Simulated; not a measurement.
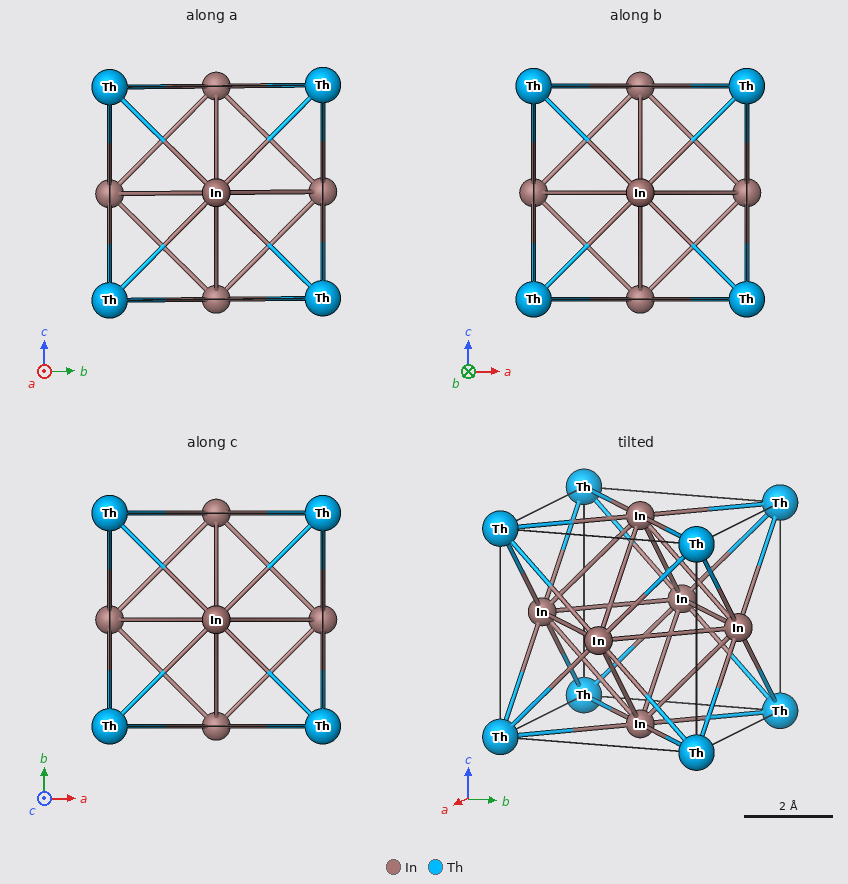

View along the a axis, along the b axis, along the c axis and slightly off an axis, drawn as a ball-and-stick model. The edges of the unit cell are marked.

Lattice parameters: a = 4.8673 Å, b = 4.8674 Å, c = 4.8674 Å, α = 89.427°, β = 90.000°, γ = 90.000°.

Reconstruct the structure as a CIF in P1 with every atom of the cell.

```cif
data_structure
_symmetry_space_group_name_H-M 'P 1'
_symmetry_Int_Tables_number 1
_cell_length_a 4.8673
_cell_length_b 4.8674
_cell_length_c 4.8674
_cell_angle_alpha 89.427
_cell_angle_beta 90.000
_cell_angle_gamma 90.000
_cell_volume 115.31
loop_
_atom_site_label
_atom_site_type_symbol
_atom_site_fract_x
_atom_site_fract_y
_atom_site_fract_z
_atom_site_occupancy
In1 In 0.5000 0.0000 0.5000 1
Th1 Th 0.0000 0.0000 0.0000 1
In2 In 0.0000 0.5000 0.5000 1
In3 In 0.5000 0.5000 0.0000 1
```

Starting structure: a structure type known for this compound. The cell was then strained or its atoms displaced on purpose. A calculation with the program used it as input.

At this level of theory the cell isn't at rest (stretched, at -5 GPa), so its distances can differ from those at equilibrium, the more so the softer the solid.

Run time: the r2SCAN single point behind this (4 atoms in its input) took 14 s (wall time) on 4 threads of Arm Neoverse V1, with a peak memory of 0.85 GiB. Command: `dft run input.yaml --threads 4 --pin off --max-ram 8192MiB --backend cpu --events-out ev --progress --plain --runs-dir out`. The host was shared, and the program was a development build.
